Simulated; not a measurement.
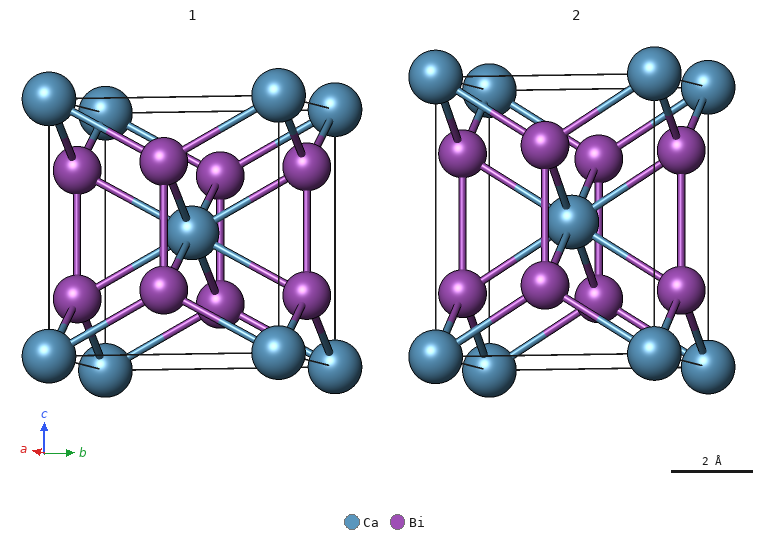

Two geometries of solid CaBi2 (a generated structure, set up in I4/mmm), drawn at one scale. One is the start of a relaxation, the other its converged end. Style: ball-and-stick. Shown: the conventional cell (2 times the calculation's cell), from a free direction. Lengths and directions refer to the drawn axes.

Method: DFT PBE, scalar-relativistic, plane waves, PAW. Settings: plane-wave cutoff 420 eV; k-point mesh 12 × 12 × 12; occupations gaussian; smearing width 0.1 eV; no spin polarisation; cell and atoms relaxed; force threshold 0.01 eV/Å; at most 80 steps.

Which one is relaxed?

Structure 1 is the relaxed one. The atoms keep their places relative to the cell (all moves are under 0.005 Å). The drawn cell changes as follows: a = b 5.586 → 5.864 Å (+5.0 %), c 6.954 → 6.394 Å (−8.1 %); the volume changes by +1.3 %. Near-neighbour distances that change, for instance: Bi–Bi 3.477 → 3.197 Å, Bi–Ca 3.290 → 3.339 Å. Among the angles between lasting bonds that change: Ca–Bi–Ca 116.2° → 122.8°, Ca–Bi–Bi 121.9° → 118.6°, Ca–Bi–Bi 58.1° → 61.4°. The space group stays I4/mmm (No. 139). The energy falls by 20.3 meV per cell of the calculation in 7 accepted moves (9 points after the start). All forces vanish by symmetry, so only the cell relaxes. The pressure goes from −0.22 to −0.02 GPa. The line search rejected the trial step at point 5 of the run, counted from 0. At 1 point the geometry stayed and the basis and grid were re-selected for the new cell (energy shift of 0.1 meV per cell of the calculation at most each time). Cost: 3.5 min on 1 thread of Arm Neoverse V2, on a shared host, peak memory 0.61 GiB.
